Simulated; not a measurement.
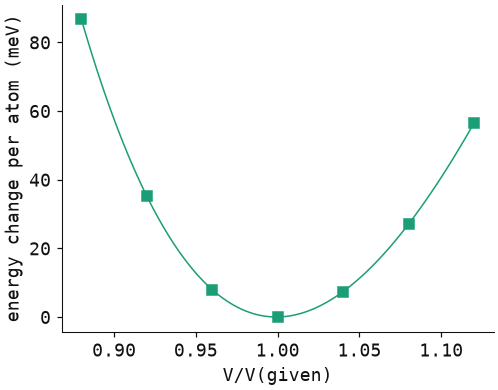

The picture above shows the energy change per atom against V/V(given).

Method: plane-wave DFT, scalar-relativistic PAW made under PBE with cores redone for the functional, no dispersion; the given relaxed cell is scaled uniformly, energy at zero smearing counts from the unscaled cell, pressure at the given Fermi-Dirac smearing is positive in compression. Level: LDA, no spin polarisation.

### For which of these solids was it computed?
A. Ge, Pm-3m (No. 221), 18.5 Å³/atom
B. In, Fd-3m (No. 227), 33.8 Å³/atom
C. Ir, Pm-3m (No. 221), 16.2 Å³/atom

A, Ge: energy change per atom from 0.00 meV to 86.67 meV, V0 18.52 Å³/atom, B0 82.9 GPa. The others give: Ir, energy change per atom from 0 meV to 258 meV, V0 16.11 Å³/atom, B0 292 GPa; In, energy change per atom from 0.00 meV to 62.56 meV, V0 33.75 Å³/atom, B0 31.9 GPa.

Cost: 21 timed runs behind this took 0.64 to 1.8 s of wall time each (median 0.91 s), on 2 threads of Arm Neoverse V1 or Arm Neoverse V2 (where recorded). Some hosts were shared with other jobs. The program was a development build.
